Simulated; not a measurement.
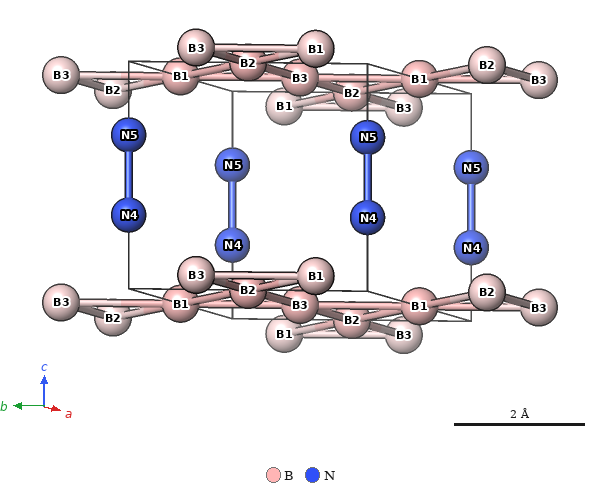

The structure (ball-and-stick view of the cell of the calculation, seen at an oblique angle; neighbours outside the cell are drawn fainter; atoms are numbered from 1 in the order of the input). An atom can appear more than once, as a periodic image.

# Two runs on B3N2

System: B3N2 (P6/mmm, 5 atoms in the cell).
Method of run 1: DFT PBE, scalar-relativistic, plane waves, PAW, spin-polarised.

The structure was made by a generator, so it may or may not be a known phase. Text and figures count atoms from 1; the logs count them from 0 in places.

### Input, run 1
```yaml
crystal:
  lattice:
    - [3.6911684, 0.0, 0.0]
    - [-1.8455842, 3.1966456, 0.0]
    - [0.0, 0.0, 3.53785798]
  atoms:
    - { symbol: B, position: [0.5, 0.0, 0.0] }
    - { symbol: B, position: [0.0, 0.5, 0.0] }
    - { symbol: B, position: [0.5, 0.5, 0.0] }
    - { symbol: "N", position: [0.0, 0.0, 0.32398002], spin: 1.0 }
    - { symbol: "N", position: [0.0, 0.0, 0.67601998], spin: 1.0 }
basis:
  ecutwfc: 420
kpoints:
  mp_grid: { grid: [6, 6, 6] }
hamiltonian:
  xc: pbe
scf:
  occupations: { method: gaussian, width: 0.1 }
  lower_state_search: "off"
output:
  forces: true
  stress: true
  eigenvalues: true
  populations: true
magnetization:
  spin_polarized: true
```

Command:
```bash
dft run input.yaml --threads 1 --pin off --max-ram 2560MiB --backend cpu --events-out ev --progress --plain --runs-dir out
```

Hardware: 1 thread of Intel Xeon @ 2.50GHz (Skylake/Cascade Lake), 189 GiB of memory available, shared host.

### Output, shortened to warnings, some set-up lines, iterations and results (run 1)
```
WARN: the starting moments were not kept: the SCF closed with an absolute magnetisation of 2.1e-6 μB, where they sum to 2 μB in size (2 sites). That is at most 0.1 of that sum. Measured as dr2_m measures the in/out step, that magnetisation stands 6.0e-13 eV from none, at or under the dr2_threshold of 1.0e-7 eV: it is no larger than a step whose dr2_m would equal this threshold. The system may …
Basis set: ecut = 420 eV, 827 PW (Γ), exchange–correlation on 50×50×48 points (8 copies of the dense FFT grid, shifted against one another)
Symmetry: 24 space group operations
k-points: 28 of 216
Initial density: superposition of atomic densities (chi_scale 0.1, normalization cell, long waves kept (reshape's long-wave potential 0.06 eV rms))
[...]
SCF iter   1: F=—  HF=-1228.299757 eV  |F-HF|=—  |Δ(HF+E_count)|=         —  Δρ=6.56e-2 (↑6.56e-2 ↓4.67e-2)  dr2=4.33e0  dr2_m=5.66e-1  M=0.867 μB ∫|m|=0.867 μB  β_m=0.30  …
SCF iter   2: F=—  HF=-1227.826750 eV  |F-HF|=—  |Δ(HF+E_count)|=   4.73e-1  Δρ=4.50e-2 (↑4.50e-2 ↓3.94e-2)  dr2=2.05e0  dr2_m=3.56e-1  M=0.746 μB ∫|m|=0.746 μB  β_m=0.30  …
SCF iter   3: F=—  HF=-1227.303848 eV  |F-HF|=—  |Δ(HF+E_count)|=   5.23e-1  Δρ=2.83e-2 (↑2.59e-2 ↓2.83e-2)  dr2=1.44e-1  dr2_m=2.56e-1  M=0.537 μB ∫|m|=0.538 μB  β_m=0.30  …
SCF iter   4: F=—  HF=-1227.342458 eV  |F-HF|=—  |Δ(HF+E_count)|=   3.86e-2  Δρ=2.16e-2 (↑2.09e-2 ↓2.16e-2)  dr2=1.52e-2  dr2_m=1.65e-1  M=0.442 μB ∫|m|=0.444 μB  β_m=0.30  …
SCF iter   5: F=—  HF=-1227.392818 eV  |F-HF|=—  |Δ(HF+E_count)|=   5.04e-2  Δρ=1.68e-2 (↑1.68e-2 ↓1.65e-2)  dr2=7.24e-4  dr2_m=1.05e-1  M=0.369 μB ∫|m|=0.370 μB  β_m=0.30  …
[... 9 lines ...]
SCF iter  15: F=-1227.473867 eV  HF=-1227.473867 eV  |F-HF|=3.63e-8  |Δ(HF+E_count)|=   6.76e-7  Δρ=8.43e-6 (↑6.24e-6 ↓8.43e-6)  dr2=1.04e-8  dr2_m=1.95e-8  M=0.000 μB …
SCF iter  16: F=-1227.473867 eV  HF=-1227.473867 eV  |F-HF|=4.26e-9  |Δ(HF+E_count)|=   6.96e-8  Δρ=2.66e-6 (↑2.66e-6 ↓2.07e-6)  dr2=1.10e-9  dr2_m=2.02e-9  M=0.000 μB …
SCF iter  17: F=-1227.473867 eV  HF=-1227.473867 eV  |F-HF|=1.73e-10  |Δ(HF+E_count)|=   7.44e-9  Δρ=5.10e-7 (↑4.88e-7 ↓5.10e-7)  dr2=5.04e-11  dr2_m=8.52e-11  M=-0.000 μB …
SCF iter  18: F=-1227.473867 eV  HF=-1227.473867 eV  |F-HF|=0.00e0  |Δ(HF+E_count)|=  2.96e-10  Δρ=8.91e-8 (↑7.79e-8 ↓8.91e-8)  dr2=5.29e-12  dr2_m=1.59e-12  M=0.000 μB …
SCF 1 converged in 18 iterations: F = -1227.473867 eV  dr2 = 5.29e-12
SCF converged after 18 iterations
Magnetization: 0.0000 μB (9.5000 up, 9.5000 down)
Absolute magnetization: 0.0000 μB (∫|ρ↑−ρ↓|, with the PAW one-centre terms)
Spin contamination: 0.0000 ħ² per cell (⟨S²⟩ above its minimum at these occupations)
Per-site moments (μB) at R_I (Å): [(2.3913827259348495e-7, 0.7613034820181656), (2.391382726135884e-7, 0.7613034820181656), (2.3913827260799627e-7, 0.7613034820181656), (4.4702544460084084e-8, 0.5137552949780134), (4.470254448049357e-8, 0.5137552949780134)]
Free energy (F): -1227.473867 eV
Harris-Foulkes:  -1227.473867 eV  (|F-HF|=0.00e0)
Internal energy: -1227.461551 eV  (E = F + TS)
E sigma→0 (E₀):  -1227.467709 eV
Entropy (-TS):   -0.012316 eV (-2.463 meV/atom)
Fermi energy:    9.032032 eV
--- Per-component energies (eV) ---
  E_band       = 3.034357
  E_kinetic    = 391.441736
  E_local      = -552.097973  (includes V_loc(G=0)·N_el)
  E_nonlocal   = 128.681268
  E_hartree    = 169.373215
  E_xc         = -210.402741
  E_vxc        = -259.178035  (∫ρ·V_xc dr)
  E_paw        = -488.628727  (= ΣΔE_a)
  E_vpaw       = -44.559228  (= ΣTr[D̂ρ^β])
  E_aug_tail   = 0.000176  (compensation charges beyond the density's cutoff)
  E_ewald      = -665.828505
  E_smearing   = -0.012316  (= −TS)
  E_closure    = 0.000000  (closes the sum)
  Σ components = -1227.473867   (vs F -1227.473867, Δ=0.00e0)
--- Forces (eV/Å), atoms counted from 1 ---
  atom   1  B      0.00000000    -0.00000000     0.00000000
  atom   2  B      0.00000000     0.00000000     0.00000000
  atom   3  B     -0.00000000     0.00000000     0.00000000
  atom   4  N      0.00000000     0.00000000     0.37500302
  atom   5  N      0.00000000     0.00000000    -0.37500302
  max |Σ_I F_I| component: 1.89e-31 eV/Å
--- Stress (GPa, compression-positive) ---
      -22.551054       0.000000       0.000000
       -0.000000     -22.551054       0.000000
        0.000000       0.000000      29.185752
  P = ⅓ Tr σ = -5.3055 GPa (-53.055 kbar)
--- Löwdin populations: 5 sites ---
  site symbol       q [e]    m [muB]
     0      B      2.8722     0.0000
     1      B      2.8722     0.0000
     2      B      2.8722     0.0000
     3      N      5.1096    -0.0000
     4      N      5.1096    -0.0000
  spilling = 0.008632 (of n_electrons = 19.000000)
```

The input of run 2 differs as follows (lines with − go, lines with + come):
```diff
-    - { symbol: "N", position: [0.0, 0.0, 0.32398002], spin: 1.0 }
-    - { symbol: "N", position: [0.0, 0.0, 0.67601998], spin: 1.0 }
+    - { symbol: "N", position: [0.0, 0.0, 0.32398002] }
+    - { symbol: "N", position: [0.0, 0.0, 0.67601998] }
-  populations: true
-magnetization:
-  spin_polarized: true
```

Predict how the results change.

The energy is the same within 0.01 meV per atom. The SCF takes 7 iterations against 18. On the same kind of shared host run 2 took about 0.29 times as long. The two runs start from different initial densities, which also moves the count.

### Output, shortened to warnings, some set-up lines, iterations and results (run 2)
```
Basis set: ecut = 420 eV, 827 PW (Γ), exchange–correlation on 50×50×48 points (8 copies of the dense FFT grid, shifted against one another)
Symmetry: 24 space group operations
k-points: 28 of 216
Initial density: superposition of atomic densities (neutral atoms: chi_scale 0, normalization atom), corrected by the library's trained network
[...]
SCF iter   1: F=—  HF=-1227.554206 eV  |F-HF|=—  |Δ(HF+E_count)|=         —  Δρ=2.46e-2  dr2=3.65e-1  ethr=1.77e-3  ⟨swp⟩=5.0  Hψ=2169  notcnv=0
SCF iter   2: F=—  HF=-1227.522126 eV  |F-HF|=—  |Δ(HF+E_count)|=   3.21e-2  Δρ=1.74e-2  dr2=2.10e-1  ethr=1.77e-3  ⟨swp⟩=1.0  Hψ=644  notcnv=0
SCF iter   3: F=—  HF=-1227.475505 eV  |F-HF|=—  |Δ(HF+E_count)|=   4.66e-2  Δρ=3.17e-3  dr2=7.85e-3  ethr=1.11e-3  ⟨swp⟩=2.4  Hψ=633  notcnv=0  defer=2
SCF iter   4: F=—  HF=-1227.473899 eV  |F-HF|=—  |Δ(HF+E_count)|=   1.61e-3  Δρ=8.18e-4  dr2=1.49e-4  ethr=4.13e-5  ⟨swp⟩=2.3  Hψ=722  notcnv=0  defer=10
SCF iter   5: F=—  HF=-1227.473887 eV  |F-HF|=—  |Δ(HF+E_count)|=   1.22e-5  Δρ=9.54e-5  dr2=1.86e-6  ethr=7.83e-7  ⟨swp⟩=2.1  Hψ=670  notcnv=0  defer=12
SCF iter   6: F=—  HF=-1227.473867 eV  |F-HF|=—  |Δ(HF+E_count)|=   2.03e-5  Δρ=1.90e-5  dr2=3.99e-8  ethr=5.26e-10  ⟨swp⟩=8.4  Hψ=2215  notcnv=0
SCF iter   7: F=-1227.473867 eV  HF=-1227.473867 eV  |F-HF|=1.65e-9  |Δ(HF+E_count)|=   8.19e-8  Δρ=2.26e-6  dr2=4.86e-10  ethr=2.10e-10  ⟨swp⟩=2.8  Hψ=1452  notcnv=0
SCF 1 converged in 7 iterations: F = -1227.473867 eV  dr2 = 4.86e-10
SCF converged after 7 iterations
Free energy (F): -1227.473867 eV
Harris-Foulkes:  -1227.473867 eV  (|F-HF|=1.65e-9)
Internal energy: -1227.461551 eV  (E = F + TS)
E sigma→0 (E₀):  -1227.467709 eV
Entropy (-TS):   -0.012315 eV (-2.463 meV/atom)
Fermi energy:    9.032026 eV
--- Per-component energies (eV) ---
  E_band       = 3.034253
  E_kinetic    = 391.441756
  E_local      = -552.098073  (includes V_loc(G=0)·N_el)
  E_nonlocal   = 128.681295
  E_hartree    = 169.373278
  E_xc         = -210.402740
  E_vxc        = -259.178035  (∫ρ·V_xc dr)
  E_paw        = -488.628737  (= ΣΔE_a)
  E_vpaw       = -44.559223  (= ΣTr[D̂ρ^β])
  E_aug_tail   = 0.000176  (compensation charges beyond the density's cutoff)
  E_ewald      = -665.828505
  E_smearing   = -0.012315  (= −TS)
  E_closure    = -0.000000  (closes the sum)
  Σ components = -1227.473867   (vs F -1227.473867, Δ=0.00e0)
--- Forces (eV/Å), atoms counted from 1 ---
  atom   1  B      0.00000000    -0.00000000     0.00000000
  atom   2  B      0.00000000     0.00000000     0.00000000
  atom   3  B     -0.00000000     0.00000000     0.00000000
  atom   4  N      0.00000000     0.00000000     0.37499400
  atom   5  N      0.00000000     0.00000000    -0.37499400
  max |Σ_I F_I| component: 9.25e-18 eV/Å
--- Stress (GPa, compression-positive) ---
      -22.551008       0.000000       0.000000
        0.000000     -22.551008       0.000000
        0.000000       0.000000      29.185815
  P = ⅓ Tr σ = -5.3054 GPa (-53.054 kbar)
```

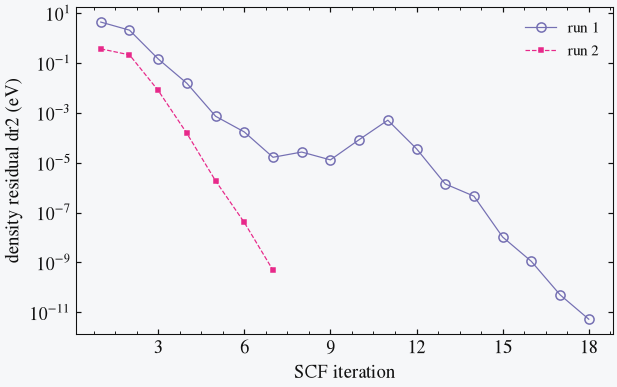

Convergence of the two runs: density residual dr2 against the SCF iteration. Run 1 takes 18 iterations in all, and run 2 takes 7.

### The two runs side by side

```csv
quantity,run 1,run 2
outcome,converged,converged
free energy per atom (eV),−245.4948,−245.4948
"energy per atom, smearing taken to zero (eV)",−245.4935,−245.4935
gap on the mesh (eV),0.00,0.00
net moment of the cell (μB),0.00,–
absolute moment of the cell (μB),0.00,–
pressure (GPa),−5.31,−5.31
largest force (eV/Å),0.375,0.375
SCF iterations,18,7
irreducible k-points,28,28
plane waves at Γ,827,827
wall time (shared host),11 s,3.3 s
```

For run 1: Warnings: starting moments were lost or changed. For run 2: The cell holds an odd number of electrons but the run has no spin polarisation.
